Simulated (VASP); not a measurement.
**AlN: band-structure calculation**

System: AlN (Fm-3m, 2 atoms in the cell).
Method: DFT, PBE, plane waves, PAW (VASP 6.6.1).

The structure was built on a prototype by a generator. The geometry comes from this level: r2SCAN (a point of a series of strains). It belongs to a series of runs on one base structure; here: hydrostatic strain -4.0%.

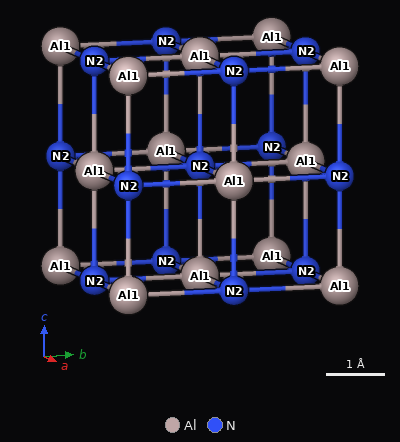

The structure (ball-and-stick view of the cell 4 times as large as that of the calculation, set on its symmetry axes, seen slightly off an axis; atoms are numbered from 1 in the order of the input). An atom can appear more than once, as a periodic image. Near neighbours in the periodic cell (some may lie outside the picture): Al has 6 N at 1.94 Å; N has 6 Al at 1.94 Å.

## INCAR
```
ENCUT = 520.000000
SIGMA = 0.020000
EDIFF = 1.00e-07
GGA = PE
PREC = Accurate
IBRION = -1
ISIF = 2
ISMEAR = -1
NBANDS = 11
NELM = 120
NSW = 0
LASPH = .TRUE.
LCHARG = .TRUE.
LELF = .TRUE.
LWAVE = .FALSE.
LREAL = .FALSE.
```

## KPOINTS
```
KPOINTS created by Atomic Simulation Environment
0
Gamma
10 10 10
0 0 0
```

## KPOINTS_OPT
```
special points
7
Reciprocal
0.0000000000 0.0000000000 0.0000000000 1
0.5000000000 0.0000000000 0.5000000000 1
0.6250000000 0.2500000000 0.6250000000 1
0.3750000000 0.3750000000 0.7500000000 1
0.5000000000 0.5000000000 0.5000000000 1
0.5000000000 0.2500000000 0.7500000000 1
0.0000000000 0.5000000000 0.5000000000 1
```

## POSCAR
```
Al N
 1.0000000000000000
     0.0000000000000000    1.9381137141000000    1.9381137141000000
     1.9381137141000000    0.0000000000000000    1.9381137141000000
     1.9381137141000000    1.9381137141000000    0.0000000000000000
 Al  N
   1   1
Cartesian
  0.0000000000000000  0.0000000000000000  0.0000000000000000
  1.9381137141000000  1.9381137141000000  1.9381137141000000
```

Run on 1 CPU thread, shared host.

Command:
```bash
mpirun -np 1 vasp_std
```

## OSZICAR
```
N       E                     dE             d eps       ncg     rms          rms(c)
DAV:   1     0.105861212145E+02    0.10586E+02   -0.40922E+03  1106   0.628E+02
DAV:   2    -0.155352594127E+02   -0.26121E+02   -0.25660E+02  1255   0.147E+02
DAV:   3    -0.161186901917E+02   -0.58343E+00   -0.58274E+00  1266   0.195E+01
DAV:   4    -0.161205569004E+02   -0.18667E-02   -0.18666E-02  1157   0.118E+00
DAV:   5    -0.161205698899E+02   -0.12990E-04   -0.12990E-04  1235   0.942E-02    0.819E+00
DAV:   6    -0.142738683872E+02    0.18467E+01   -0.69574E+00  1127   0.148E+01    0.305E+00
DAV:   7    -0.142395675742E+02    0.34301E-01   -0.27278E-01  1168   0.360E+00    0.195E+00
DAV:   8    -0.142346482230E+02    0.49194E-02   -0.14428E-02  1112   0.105E+00    0.384E-01
DAV:   9    -0.142343110436E+02    0.33718E-03   -0.12537E-03  1169   0.228E-01    0.176E-01
DAV:  10    -0.142343595961E+02   -0.48552E-04   -0.14043E-04  1157   0.844E-02    0.624E-02
DAV:  11    -0.142343520507E+02    0.75454E-05   -0.25372E-05  1190   0.297E-02    0.823E-03
DAV:  12    -0.142343518799E+02    0.17074E-06   -0.79113E-07  1139   0.754E-03    0.953E-04
DAV:  13    -0.142343518278E+02    0.52133E-07   -0.18540E-08   604   0.896E-04
   1 F= -.14234352E+02 E0= -.14234352E+02  d E =-.118990E-10
       N       E                     dE             ncg
DAV:   1     0.560446456472E+03   -0.20171E+04      154
DAV:   2     0.382916980508E+03   -0.17753E+03      208
DAV:   3     0.378317204433E+03   -0.45998E+01      187
DAV:   4     0.378295826096E+03   -0.21378E-01      175
DAV:   5     0.378295629070E+03   -0.19703E-03      190
DAV:   6     0.378295626651E+03   -0.24184E-05      169
DAV:   7     0.378295626619E+03   -0.31800E-07      190
```

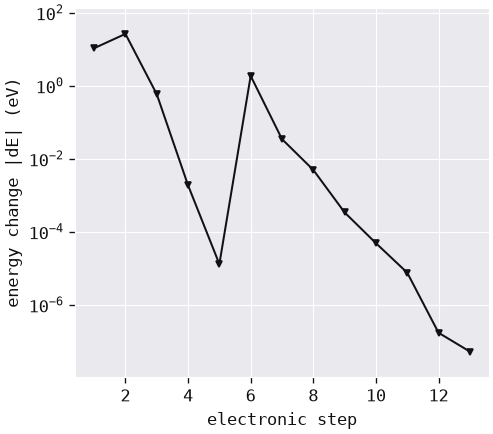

Convergence of the self-consistent field: energy change |dE| against the electronic step. It takes 13 electronic steps. The density is held fixed in the first few steps, and dE rises again when its update begins.

## Parts of OUTCAR
```
k-points           NKPTS =     47   k-points in BZ     NKDIM =     47   number of bands    NBANDS=     11

   NELECT =       8.0000    total number of electrons

   dimension x,y,z NGX =    20 NGY =   20 NGZ =   20
   dimension x,y,z NGXF=    40 NGYF=   40 NGZF=   40

  energy-cutoff  :      520.00
  volume of cell :       14.56
      direct lattice vectors                 reciprocal lattice vectors
     0.000000000  1.938113714  1.938113714    -0.257982799  0.257982799  0.257982799
     1.938113714  0.000000000  1.938113714     0.257982799 -0.257982799  0.257982799
     1.938113714  1.938113714  0.000000000     0.257982799  0.257982799 -0.257982799

 k-points in reciprocal lattice and weights: KPOINTS created by Atomic Simulation Env
   0.00000000  0.00000000  0.00000000       0.001
   0.10000000  0.00000000  0.00000000       0.008
   0.20000000  0.00000000  0.00000000       0.008
   0.30000000  0.00000000  0.00000000       0.008
   0.40000000  0.00000000  0.00000000       0.008
   0.50000000  0.00000000  0.00000000       0.004
   0.10000000  0.10000000  0.00000000       0.006
   0.20000000  0.10000000  0.00000000       0.024
   0.30000000  0.10000000  0.00000000       0.024
   0.40000000  0.10000000  0.00000000       0.024
   0.50000000  0.10000000  0.00000000       0.024
  -0.40000000  0.10000000  0.00000000       0.024
  -0.30000000  0.10000000  0.00000000       0.024
  -0.20000000  0.10000000  0.00000000       0.024
  -0.10000000  0.10000000  0.00000000       0.012
   0.20000000  0.20000000  0.00000000       0.006
   0.30000000  0.20000000  0.00000000       0.024
   0.40000000  0.20000000  0.00000000       0.024
   0.50000000  0.20000000  0.00000000       0.024
  -0.40000000  0.20000000  0.00000000       0.024
  -0.30000000  0.20000000  0.00000000       0.024
  -0.20000000  0.20000000  0.00000000       0.012
   0.30000000  0.30000000  0.00000000       0.006
   0.40000000  0.30000000  0.00000000       0.024
   0.50000000  0.30000000  0.00000000       0.024
  -0.40000000  0.30000000  0.00000000       0.024
  -0.30000000  0.30000000  0.00000000       0.012
   0.40000000  0.40000000  0.00000000       0.006
   0.50000000  0.40000000  0.00000000       0.024
  -0.40000000  0.40000000  0.00000000       0.012
   0.50000000  0.50000000  0.00000000       0.003
   0.30000000  0.20000000  0.10000000       0.024
   0.40000000  0.20000000  0.10000000       0.048
   0.50000000  0.20000000  0.10000000       0.048
  -0.40000000  0.20000000  0.10000000       0.024
   0.40000000  0.30000000  0.10000000       0.024
   0.50000000  0.30000000  0.10000000       0.048
  -0.40000000  0.30000000  0.10000000       0.048
  -0.30000000  0.30000000  0.10000000       0.048
  -0.20000000  0.30000000  0.10000000       0.024
   0.50000000  0.40000000  0.10000000       0.024
  -0.40000000  0.40000000  0.10000000       0.048
  -0.30000000  0.40000000  0.10000000       0.024
  -0.40000000  0.50000000  0.10000000       0.012
  -0.40000000  0.40000000  0.20000000       0.024
  -0.30000000  0.40000000  0.20000000       0.024
  -0.30000000  0.50000000  0.20000000       0.012

 E-fermi :  12.0786

 k-point     1 :       0.0000    0.0000    0.0000
  band No.  band energies     occupation
      1      -7.0643      2.00000
      2      11.6959      2.00000
      3      11.6959      2.00000
      4      11.6959      2.00000
      5      19.3228      0.00000
      6      24.2620      0.00000
      7      24.2620      0.00000
      8      24.2620      0.00000
      9      29.7591      0.00000
     10      30.4332      0.00000
     11      30.4332      0.00000

 k-point     2 :       0.1000    0.0000    0.0000
  band No.  band energies     occupation
      1      -6.8334      2.00000
      2      10.6568      2.00000
      3      11.5425      2.00000
      4      11.5425      2.00000
      5      19.8565      0.00000
      6      23.3800      0.00000
      7      24.6286      0.00000
      8      24.6286      0.00000
      9      29.1822      0.00000
     10      29.1822      0.00000
     11      31.4382      0.00000

 k-point     3 :       0.2000    0.0000    0.0000
  band No.  band energies     occupation
      1      -6.1597      2.00000
      2       8.3520      2.00000
      3      11.1731      2.00000
      4      11.1731      2.00000
      5      20.0174      0.00000
      6      23.3730      0.00000
      7      25.0939      0.00000
      8      25.0939      0.00000
      9      28.4833      0.00000
     10      28.4833      0.00000
     11      31.2921      0.00000

 k-point     4 :       0.3000    0.0000    0.0000
  band No.  band energies     occupation
      1      -5.1156      2.00000
      2       5.7696      2.00000
      3      10.7669      2.00000
      4      10.7669      2.00000
      5      19.3347      0.00000
      6      24.6009      0.00000
      7      24.6009      0.00000
      8      24.8630      0.00000
      9      29.9426      0.00000
     10      29.9426      0.00000
     11      30.3371      0.00000

 k-point     5 :       0.4000    0.0000    0.0000
  band No.  band energies     occupation
      1      -3.9228      2.00000
      2       3.5453      2.00000
      3      10.4698      2.00000
      4      10.4698      2.00000
      5      18.8288      0.00000
      6      23.9891      0.00000
      7      23.9891      0.00000
      8      26.3063      0.00000
      9      29.6033      0.00000
     10      32.3683      0.00000
     11      32.3683      0.00000

 [... the levels of 41 k-points are left out ...]

 k-point    47 :      -0.3000    0.5000    0.2000
  band No.  band energies     occupation
      1      -1.9322      2.00000
      2       4.6193      2.00000
      3       6.0209      2.00000
      4       7.5308      2.00000
      5      20.6740      0.00000
      6      21.3970      0.00000
      7      24.6641      0.00000
      8      26.2047      0.00000
      9      32.1003      0.00000
     10      34.0422      0.00000
     11      38.9981      0.00000

  Total        4.4575562      4.4575562      4.4575562      0.0000000      0.0000000     -0.0000000
  in kB      490.5007233    490.5007233    490.5007233      0.0000000      0.0000000     -0.0000000
  external PRESSURE =     490.5007233 kB  Pullay stress =       0.0000000 kB

 POSITION                                       TOTAL-FORCE (eV/Angst)
 -----------------------------------------------------------------------------------
      0.00000      0.00000      0.00000        -0.000000      0.000000     -0.000000
      1.93811      1.93811      1.93811         0.000000     -0.000000      0.000000
 -----------------------------------------------------------------------------------
    total drift:                                0.000000      0.000000      0.000000

  FREE ENERGIE OF THE ION-ELECTRON SYSTEM (eV)
  ---------------------------------------------------
  free  energy   TOTEN  =       -14.2343518278 eV

  energy  without entropy=      -14.2343518278  energy(sigma->0) =      -14.23435183
```

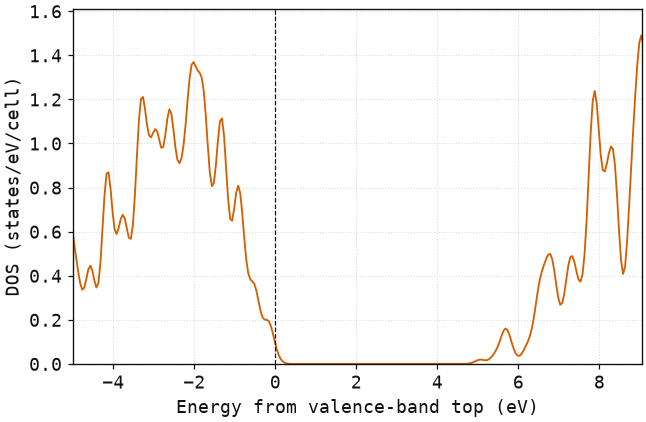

Density of states (the curve is built from the levels of the k mesh with Gaussians 0.3 eV wide, which also blur the band edges), with energies from the valence-band top. There is a gap of 5.06 eV on the k-point mesh. Small ripples come from the finite k-point mesh.

## Key numbers

| quantity | value |
| --- | --- |
| outcome | converged |
| space group (tolerance 0.01 Å) | Fm-3m (225) |
| electrons treated | 8 |
| free energy | −14.2344 eV |
| Fermi energy | 12.079 eV |
| band gap | 5.06 eV |
| pressure | 49.05 GPa |
| largest force (length of the vector) | under 0.001 eV/Å |
| wall time | 5.8 s |
| peak memory | 0.12 GiB |

## Remarks

The cell is under a pressure of 49 GPa at this level, so it is not at its volume of zero pressure.

Hardware used: one MPI rank of Intel Xeon Platinum 8488C. The machine was shared with other jobs.
